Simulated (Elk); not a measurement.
# Single-point calculation of CsI (part 2 of 2)

CsI (Fm-3m, 4 atoms in the cell); DFT, LDA (Perdew-Wang), all-electron APW+lo, Dirac cores, scalar-relativistic bands, no spin polarisation (Elk 11.2.3 (patched build)); R·Gmax 7, 5×5×4 k-mesh. It belongs to a series of runs on one base structure; here: bulk in the slab's orientation, Elk.

Geometry of the input (Å; fractional positions):
```
3.7295  3.7295  -0.0000
-3.7295  3.7295  0.0000
0.0000  0.0000  7.4591
Cs 0.0000  0.0000  0.0000
Cs 0.5000  0.5000  0.5000
I  0.5000  0.5000  0.0000
I  0.0000  0.0000  0.5000
```

## INFO.OUT, continued
```
Energies :
 Fermi                       :     0.38383497756811E-01
 sum of occupied eigenvalues :     -18233.690204342
 electron kinetic            :      31648.562116182
 core electron kinetic       :      30787.541687826
 Coulomb                     :     -60718.859713207
 Coulomb potential           :     -48920.752458195
 nuclear-nuclear             :     -2348.3336120116
 electron-nuclear            :     -67850.020933085
 Hartree                     :      9479.4948318893
 Madelung                    :     -36258.483484110
 xc potential                :     -961.49986232920
 exchange                    :     -704.07131722209
 correlation                 :     -20.815742547671
 electron entropic           :    -0.16649751527499E-11
 total energy                :     -29795.184656795

Charges :
 core                        :    144.0000000
 valence                     :    72.00000000
 interstitial                :    8.043600505
 muffin-tins (core leakage)
  species : 1 (Cs)
   atom 1                    :    52.99810990     (  0.1263583751E-04)
   atom 2                    :    52.99810990     (  0.1263583751E-04)
  species : 2 (I)
   atom 1                    :    50.98008985     (  0.2039293723E-03)
   atom 2                    :    50.98008985     (  0.2039293723E-03)
 total in muffin-tins        :    207.9563995
 total calculated charge     :    215.9995818
 total charge                :    216.0000000
 error                       :   0.4181739903E-03

RMS change in Kohn-Sham potential (target) :   0.6351913839E-08 (  0.1000000000E-05)
Absolute change in total energy (target)   :   0.5857404176E-05 (  0.1000000000E-04)

Convergence targets achieved

┌──────────────────┐
│ Loop number : 17 │
└──────────────────┘

Energies :
 Fermi                       :     0.38383499159401E-01
 sum of occupied eigenvalues :     -18233.690204375
 electron kinetic            :      31648.562116039
 core electron kinetic       :      30787.541687704
 Coulomb                     :     -60718.859713109
 Coulomb potential           :     -48920.752458148
 nuclear-nuclear             :     -2348.3336120116
 electron-nuclear            :     -67850.020932949
 Hartree                     :      9479.4948318517
 Madelung                    :     -36258.483484035
 xc potential                :     -961.49986226579
 exchange                    :     -704.07131721986
 correlation                 :     -20.815742547732
 electron entropic           :    -0.16649751527499E-11
 total energy                :     -29795.184656837

Charges :
 core                        :    144.0000000
 valence                     :    72.00000000
 interstitial                :    8.043600504
 muffin-tins (core leakage)
  species : 1 (Cs)
   atom 1                    :    52.99810990     (  0.1263583510E-04)
   atom 2                    :    52.99810990     (  0.1263583510E-04)
  species : 2 (I)
   atom 1                    :    50.98008985     (  0.2039293719E-03)
   atom 2                    :    50.98008985     (  0.2039293719E-03)
 total in muffin-tins        :    207.9563995
 total calculated charge     :    215.9995818
 total charge                :    216.0000000
 error                       :   0.4181739868E-03

┌──────────────────────────────┐
│ Self-consistent loop stopped │
└──────────────────────────────┘

Warning : core states of species 2 leak from the muffin-tin :   0.2039293719E-03

Wrote STATE.OUT
```

## File EVALCORE.OUT
```
Species :    1 (Cs), atom :    1
 n =  1, l =  0, k =  1 :   -1312.910387
 n =  2, l =  0, k =  1 :   -205.6733088
 n =  2, l =  1, k =  1 :   -193.5659349
 n =  2, l =  1, k =  2 :   -180.6367954
 n =  3, l =  0, k =  1 :   -42.51699130
 n =  3, l =  1, k =  1 :   -37.45026187
 n =  3, l =  1, k =  2 :   -34.97357730
 n =  3, l =  2, k =  2 :   -26.03790881
 n =  3, l =  2, k =  3 :   -25.51145726
 n =  4, l =  0, k =  1 :   -7.780147807
 n =  4, l =  1, k =  1 :   -5.961174539
 n =  4, l =  1, k =  2 :   -5.451525323

Species :    1 (Cs), atom :    2
 n =  1, l =  0, k =  1 :   -1312.910387
 n =  2, l =  0, k =  1 :   -205.6733088
 n =  2, l =  1, k =  1 :   -193.5659349
 n =  2, l =  1, k =  2 :   -180.6367954
 n =  3, l =  0, k =  1 :   -42.51699130
 n =  3, l =  1, k =  1 :   -37.45026187
 n =  3, l =  1, k =  2 :   -34.97357730
 n =  3, l =  2, k =  2 :   -26.03790881
 n =  3, l =  2, k =  3 :   -25.51145726
 n =  4, l =  0, k =  1 :   -7.780147807
 n =  4, l =  1, k =  1 :   -5.961174539
 n =  4, l =  1, k =  2 :   -5.451525323

Species :    2 (I), atom :    1
 n =  1, l =  0, k =  1 :   -1209.644279
 n =  2, l =  0, k =  1 :   -186.6136252
 n =  2, l =  1, k =  1 :   -175.1587313
 n =  2, l =  1, k =  2 :   -164.1951349
 n =  3, l =  0, k =  1 :   -37.40378484
 n =  3, l =  1, k =  1 :   -32.65962383
 n =  3, l =  1, k =  2 :   -30.59715960
 n =  3, l =  2, k =  2 :   -22.20698218
 n =  3, l =  2, k =  3 :   -21.77276435
 n =  4, l =  0, k =  1 :   -6.307862595
 n =  4, l =  1, k =  1 :   -4.650825131
 n =  4, l =  1, k =  2 :   -4.245244762

Species :    2 (I), atom :    2
 n =  1, l =  0, k =  1 :   -1209.644279
 n =  2, l =  0, k =  1 :   -186.6136252
 n =  2, l =  1, k =  1 :   -175.1587313
 n =  2, l =  1, k =  2 :   -164.1951349
 n =  3, l =  0, k =  1 :   -37.40378484
 n =  3, l =  1, k =  1 :   -32.65962383
 n =  3, l =  1, k =  2 :   -30.59715960
 n =  3, l =  2, k =  2 :   -22.20698218
 n =  3, l =  2, k =  3 :   -21.77276435
 n =  4, l =  0, k =  1 :   -6.307862595
 n =  4, l =  1, k =  1 :   -4.650825131
 n =  4, l =  1, k =  2 :   -4.245244762
```

## File LINENGY.OUT
```
Species : 1 (Cs), atom : 1
 APW functions :
  l = 0, energy derivative = 0 :   0.1500000000
  l = 1, energy derivative = 0 :   0.1500000000
  l = 2, energy derivative = 0 :   0.1500000000
  l = 3, energy derivative = 0 :   0.1500000000
  l = 4, energy derivative = 0 :   0.1500000000
  l = 5, energy derivative = 0 :   0.1500000000
  l = 6, energy derivative = 0 :   0.1500000000
  l = 7, energy derivative = 0 :   0.1500000000
  l = 8, energy derivative = 0 :   0.1500000000
 local-orbital functions :
  l.o. = 1, l = 0, energy derivative = 0 :   0.1500000000
  l.o. = 1, l = 0, energy derivative = 1 :   0.1500000000
  l.o. = 2, l = 1, energy derivative = 0 :   0.1500000000
  l.o. = 2, l = 1, energy derivative = 1 :   0.1500000000
  l.o. = 3, l = 2, energy derivative = 0 :   0.1500000000
  l.o. = 3, l = 2, energy derivative = 1 :   0.1500000000
  l.o. = 4, l = 2, energy derivative = 0 :   0.1500000000
  l.o. = 4, l = 2, energy derivative = 0 :   -2.438544762
  l.o. = 5, l = 0, energy derivative = 0 :   0.1500000000
  l.o. = 5, l = 0, energy derivative = 0 :  -0.6774449849
  l.o. = 6, l = 1, energy derivative = 0 :   0.1500000000
  l.o. = 6, l = 1, energy derivative = 0 :  -0.1211839113
  l.o. = 7, l = 3, energy derivative = 0 :   0.5000000000
  l.o. = 7, l = 3, energy derivative = 1 :   0.5000000000
  l.o. = 8, l = 3, energy derivative = 0 :   0.5000000000
  l.o. = 8, l = 3, energy derivative = 1 :   0.5000000000
  l.o. = 8, l = 3, energy derivative = 2 :   0.5000000000

Species : 1 (Cs), atom : 2
 APW functions :
  l = 0, energy derivative = 0 :   0.1500000000
  l = 1, energy derivative = 0 :   0.1500000000
  l = 2, energy derivative = 0 :   0.1500000000
  l = 3, energy derivative = 0 :   0.1500000000
  l = 4, energy derivative = 0 :   0.1500000000
  l = 5, energy derivative = 0 :   0.1500000000
  l = 6, energy derivative = 0 :   0.1500000000
  l = 7, energy derivative = 0 :   0.1500000000
  l = 8, energy derivative = 0 :   0.1500000000
 local-orbital functions :
  l.o. = 1, l = 0, energy derivative = 0 :   0.1500000000
  l.o. = 1, l = 0, energy derivative = 1 :   0.1500000000
  l.o. = 2, l = 1, energy derivative = 0 :   0.1500000000
  l.o. = 2, l = 1, energy derivative = 1 :   0.1500000000
  l.o. = 3, l = 2, energy derivative = 0 :   0.1500000000
  l.o. = 3, l = 2, energy derivative = 1 :   0.1500000000
  l.o. = 4, l = 2, energy derivative = 0 :   0.1500000000
  l.o. = 4, l = 2, energy derivative = 0 :   -2.438544762
  l.o. = 5, l = 0, energy derivative = 0 :   0.1500000000
  l.o. = 5, l = 0, energy derivative = 0 :  -0.6774449849
  l.o. = 6, l = 1, energy derivative = 0 :   0.1500000000
  l.o. = 6, l = 1, energy derivative = 0 :  -0.1211839113
  l.o. = 7, l = 3, energy derivative = 0 :   0.5000000000
  l.o. = 7, l = 3, energy derivative = 1 :   0.5000000000
  l.o. = 8, l = 3, energy derivative = 0 :   0.5000000000
  l.o. = 8, l = 3, energy derivative = 1 :   0.5000000000
  l.o. = 8, l = 3, energy derivative = 2 :   0.5000000000

Species : 2 (I), atom : 1
 APW functions :
  l = 0, energy derivative = 0 :   0.1500000000
  l = 1, energy derivative = 0 :   0.1500000000
  l = 2, energy derivative = 0 :   0.1500000000
  l = 3, energy derivative = 0 :   0.1500000000
  l = 4, energy derivative = 0 :   0.1500000000
  l = 5, energy derivative = 0 :   0.1500000000
  l = 6, energy derivative = 0 :   0.1500000000
  l = 7, energy derivative = 0 :   0.1500000000
  l = 8, energy derivative = 0 :   0.1500000000
 local-orbital functions :
  l.o. = 1, l = 0, energy derivative = 0 :   0.1500000000
  l.o. = 1, l = 0, energy derivative = 1 :   0.1500000000
  l.o. = 2, l = 1, energy derivative = 0 :   0.1500000000
  l.o. = 2, l = 1, energy derivative = 1 :   0.1500000000
  l.o. = 3, l = 2, energy derivative = 0 :   0.1500000000
  l.o. = 3, l = 2, energy derivative = 1 :   0.1500000000
  l.o. = 4, l = 2, energy derivative = 0 :   0.1500000000
  l.o. = 4, l = 2, energy derivative = 0 :   -1.541126188
  l.o. = 5, l = 0, energy derivative = 0 :   0.1500000000
  l.o. = 5, l = 0, energy derivative = 0 :  -0.2368475965

Species : 2 (I), atom : 2
 APW functions :
  l = 0, energy derivative = 0 :   0.1500000000
  l = 1, energy derivative = 0 :   0.1500000000
  l = 2, energy derivative = 0 :   0.1500000000
  l = 3, energy derivative = 0 :   0.1500000000
  l = 4, energy derivative = 0 :   0.1500000000
  l = 5, energy derivative = 0 :   0.1500000000
  l = 6, energy derivative = 0 :   0.1500000000
  l = 7, energy derivative = 0 :   0.1500000000
  l = 8, energy derivative = 0 :   0.1500000000
 local-orbital functions :
  l.o. = 1, l = 0, energy derivative = 0 :   0.1500000000
  l.o. = 1, l = 0, energy derivative = 1 :   0.1500000000
  l.o. = 2, l = 1, energy derivative = 0 :   0.1500000000
  l.o. = 2, l = 1, energy derivative = 1 :   0.1500000000
  l.o. = 3, l = 2, energy derivative = 0 :   0.1500000000
  l.o. = 3, l = 2, energy derivative = 1 :   0.1500000000
  l.o. = 4, l = 2, energy derivative = 0 :   0.1500000000
  l.o. = 4, l = 2, energy derivative = 0 :   -1.541126188
  l.o. = 5, l = 0, energy derivative = 0 :   0.1500000000
  l.o. = 5, l = 0, energy derivative = 0 :  -0.2368475965
```

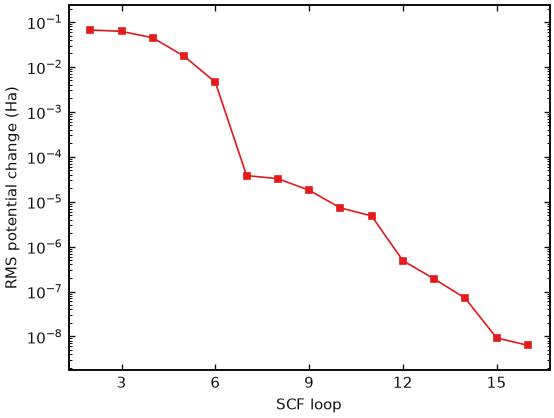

**Figure 1.** Convergence of the self-consistent field: RMS potential change against the SCF loop. The residual falls at every step.

## Summary

```csv
quantity,value
outcome,converged
space group (tolerance 0.01 Å),Fm-3m (225)
total energy,−29795.184657 hartree
Fermi energy,0.038383 hartree
```

## Notes

The program warns: core states of species 2 leak from the muffin-tin.

Hardware: 2 threads of Arm Neoverse V1. The host was shared with other jobs.
